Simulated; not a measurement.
**Band-structure calculation of LuTe (part 2 of 2)**

LuTe (Fm-3m, 2 atoms in the cell); DFT HSE06, scalar-relativistic, plane waves, PAW, no spin polarisation; cutoff 420 eV, 6×6×6 k-mesh, Gaussian smearing of 0.05 eV.

Geometry of the input (Å; fractional positions):
```
0.0000  3.0128  3.0128
3.0128  0.0000  3.0128
3.0128  3.0128  0.0000
Lu 0.5000  0.5000  0.5000
Te 0.0000  0.0000  0.0000
```

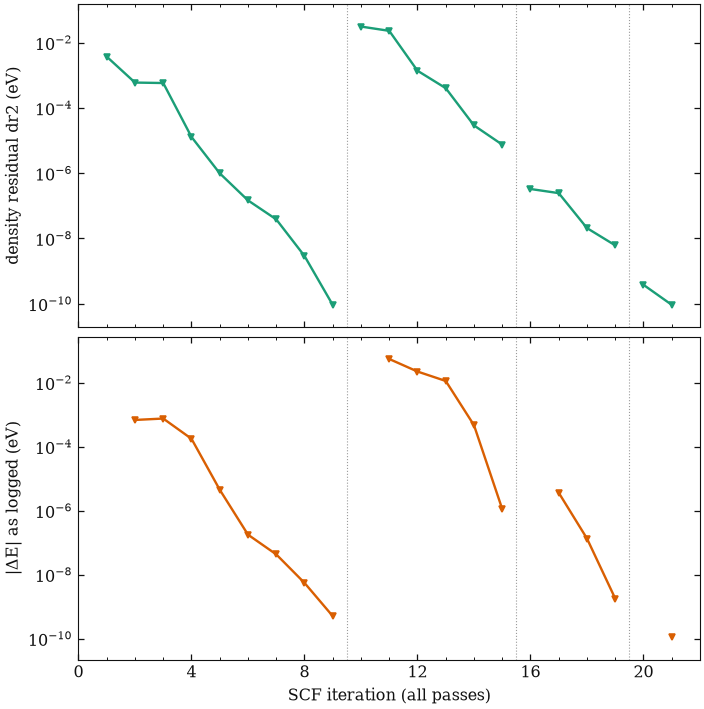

*Convergence of the self-consistent field: density residual dr2 and size of the energy change against the SCF iteration. The run starts with a semilocal functional; after that each stretch between dotted lines is one SCF of the hybrid functional between two exact rebuilds of the exchange operator by the outer loop. Early passes are stopped at a loose threshold.*

The passes take 9, 6, 4 and 2 iterations.

```
hybrid outer 3: dexx = +8.020e-10 eV, tail = 2.98e-10 eV, Δε = 6.76e-5 eV (about 8.50e-6 eV left of the loop's levels), ΔF = 4.00e-29 eV/Å (tail 2.47e-29)
NSCF: frozen V_eff on 26 k-points
hybrid SCF converged: 3 outer / 12 inner (+9 warm-up), last move |dexx| = 8.02e-10 eV, tail = 2.98e-10 eV
Stability not checked: this state was not tested for a lower state beside it, because the functional holds exact exchange (a hybrid, or Hartree-Fock), whose exchange loop this test does not read (fock_operator; see scf.lower_state_search)
Free energy (F): -21718.951330 eV
Frozen-core exchange: fock
Harris-Foulkes:  -21718.951330 eV  (|F-HF|=2.18e-11)
Internal energy: -21718.949095 eV  (E = F + TS)
E sigma→0 (E₀):  -21718.950212 eV
Entropy (-TS):   -0.002235 eV (-1.118 meV/atom)
Fermi energy:    14.787501 eV
--- Per-component energies (eV) ---
  E_band       = -308.155425
  E_kinetic    = 596.964972
  E_local      = -7974.803475  (includes V_loc(G=0)·N_el)
  E_nonlocal   = 253.507770
  E_hartree    = 3646.291567
  E_xc         = -274.320652
  E_vxc        = -288.707723  (∫ρ·V_xc dr)
  E_exx        = -151.753093  (= α·E_x^exact, valence–valence)
  E_paw        = -11948.288011  (= ΣΔE_a)
  E_vpaw       = 115.806411  (= ΣTr[D̂ρ^β])
  E_aug_tail   = -0.000143  (compensation charges beyond the density's cutoff)
  E_ewald      = -5868.048772
  E_core_change = 1.500742  (= ΣΔE_core)
  E_smearing   = -0.002235  (= −TS)
  E_closure    = 0.000000  (closes the sum)
  Σ components = -21718.951330   (vs F -21718.951330, Δ=0.00e0)
--- Forces (eV/Å), atoms counted from 1 ---
  atom   1  Lu     0.00000000     0.00000000     0.00000000
  atom   2  Te     0.00000000    -0.00000000    -0.00000000
  max |Σ_I F_I| component: 1.40e-28 eV/Å
--- Stress (GPa, compression-positive) ---
       -0.000009       0.000000       0.000000
        0.000000      -0.000009      -0.000000
       -0.000000       0.000000      -0.000009
  P = ⅓ Tr σ = -0.0000 GPa (-0.000 kbar)
--- Band table (eV; the first three rows and the last of 16) ---
  k-point 0: bands = ["-46.3506", "-26.2637", "-26.2637", "-26.2378", "-26.2378", "-26.2378", "-15.7087", "-15.7087", "-15.7087", "-0.7107", "5.0610", "5.0610", "5.0610", "5.0945", "5.1116", "5.1116", "5.1116", "11.8698", "11.8698", "11.8698", "14.5656", "14.5656", "14.5656", "15.4266", "15.4266", "15.9056", "20.2977", "25.3592", "25.3592"]
  k-point 1: bands = ["-46.3500", "-26.2640", "-26.2640", "-26.2376", "-26.2374", "-26.2374", "-15.7352", "-15.7088", "-15.7088", "-0.4167", "5.0627", "5.0694", "5.0694", "5.0975", "5.1073", "5.1073", "5.1118", "10.0032", "11.0494", "11.0494", "14.7982", "15.0605", "15.0605", "16.6583", "16.6583", "17.6782", "21.2946", "22.9098", "23.8745"]
  k-point 2: bands = ["-46.3489", "-26.2646", "-26.2646", "-26.2372", "-26.2366", "-26.2366", "-15.7876", "-15.7089", "-15.7089", "0.2853", "5.0804", "5.0874", "5.0874", "5.0997", "5.0997", "5.1041", "5.1122", "7.6882", "10.0528", "10.0528", "15.2518", "16.1805", "16.1805", "18.6061", "18.8765", "18.8765", "21.6554", "21.6554", "21.6573"]
  k-point 15: bands = ["-46.3475", "-26.2635", "-26.2625", "-26.2376", "-26.2357", "-26.2347", "-15.7835", "-15.7572", "-15.7403", "0.6573", "5.0824", "5.0855", "5.0912", "5.0955", "5.0977", "5.1049", "5.1109", "8.3824", "9.1925", "9.2936", "14.3275", "15.7547", "17.0909", "17.9381", "18.2042", "19.5581", "22.3930", "23.1515", "23.4218"]
--- Löwdin populations: 2 sites ---
  site symbol       q [e]
     0     Lu     24.8617
     1     Te     16.0478
  spilling = 0.002208 (of n_electrons = 41.000000)
--- Occupation matrices: 1 shell (Löwdin-built; ε = 2.00e-2, provisional) ---
  Lu0 f_4F: site group Oh (m-3m)
  Lu0 f_4F -      Tr n = 6.9989  λ = 1.000 1.000 1.000 1.000 1.000 1.000 1.000  [7× z3 0.14 (T1u 0.43) T1u(0.43)]
  Tr n, λ and their labels are of the run-group-symmetrised matrices; stabiliser: 96 of 96 elements of G0×{1,Θ} (closed), max defect 6.2e-15 at τ = 4.2e-3
```

**File populations.tsv**
```
# site	symbol	l	j	q
# orbitals = lowdin
# n_electrons = 41.000000
# spilling = 0.002208
# projection_atom_Lu: [Kr 4d10] 4f14 5s2 5p6 5d1 6s2
0	Lu	0_5S	-	1.991440
0	Lu	0_6S	-	0.469858
0	Lu	1_5P	-	5.994010
0	Lu	2_5D	-	2.408513
0	Lu	3_4F	-	13.997857
1	Te	0_5S	-	1.568444
1	Te	1_5P	-	4.484563
1	Te	2_4D	-	9.994791
```

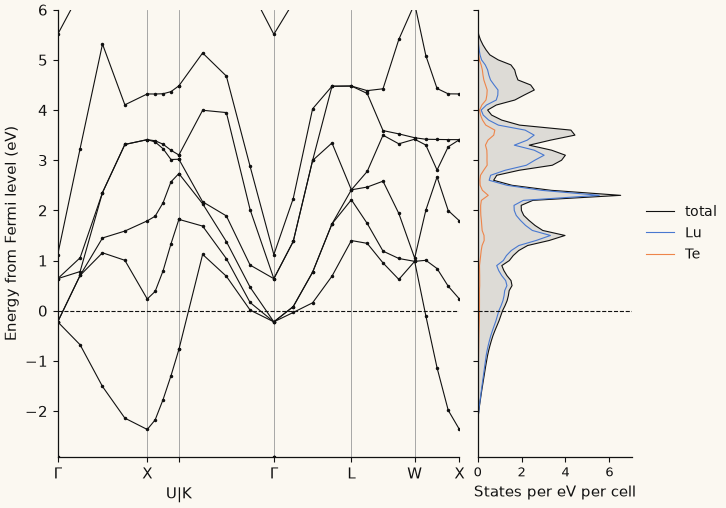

*Band structure along Γ–X–U|K–Γ–L–W–X and density of states (projected on Löwdin-orthogonalised atomic shells), with energies from the Fermi level.*

Bands cross the Fermi level: a metal at this level of theory.

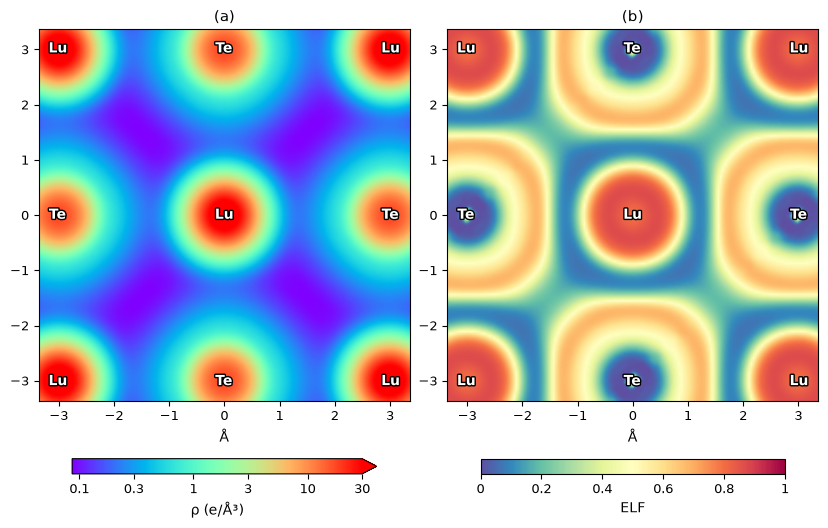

*(a) valence charge density (pseudo); (b) electron localisation function on the (001) plane of the conventional cell.*

Atoms in the plane: Lu and Te. Lu–Te (3.01 Å): ρ at the midpoint is about 0.24 e/Å³; the ELF is about 0.40 at the midpoint; no shared pair; the contact is polar. Away from the nuclei the density in this plane falls to 0.09 e/Å³ at its lowest. The strong features right at Lu lie inside the PAW spheres (semicore, d or f shells) and say nothing about bonding. In a PAW calculation such maps are meaningful between the atoms, not at the nuclei.

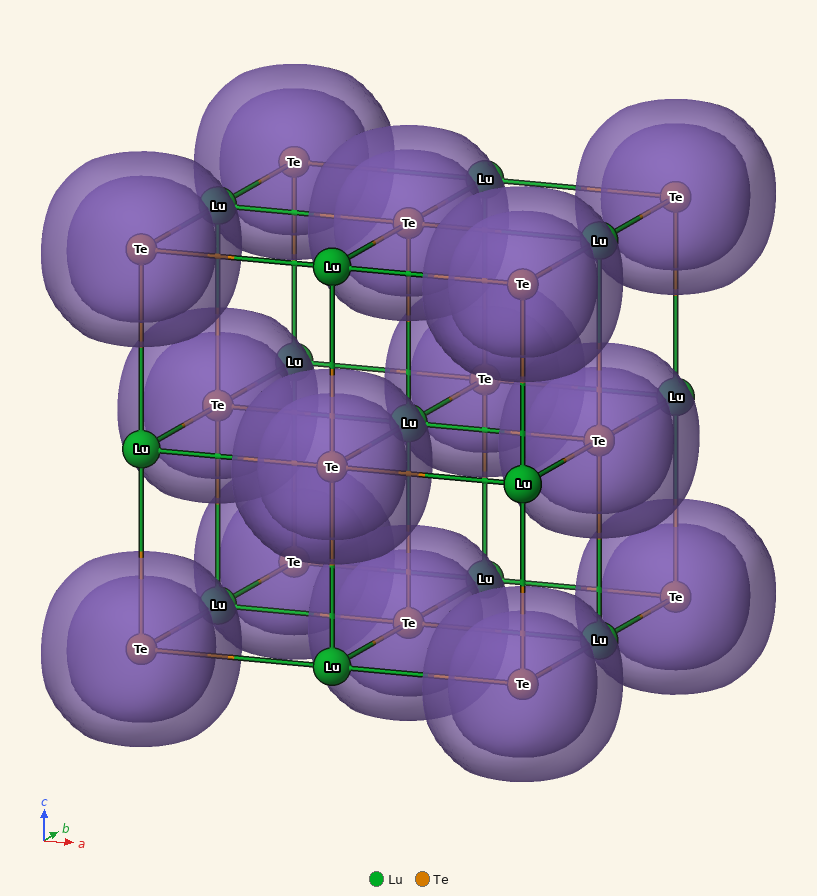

*Isosurface of the ELF at 0.6 (purple), seen slightly off an axis. Core shells and regions of very low density are left out. Sticks mark near contacts. The outline is the cell set on symmetry axes.*

Values along some short contacts: Lu–Te (3.01 Å): the ELF is about 0.40 at the midpoint; a polar contact without a shared pair, in a metal.

Cost: the HSE06 single point behind this (2 atoms in its input) took 3 min of wall time on 4 threads of Intel Xeon Platinum 8259CL (Skylake/Cascade Lake), with a peak memory of 2 GiB. Command: `dft run input.yaml --threads 4 --pin off --max-ram 8192MiB --backend cpu --events-out ev --progress --plain --runs-dir out`. The host was shared with other jobs. The program was a development build.
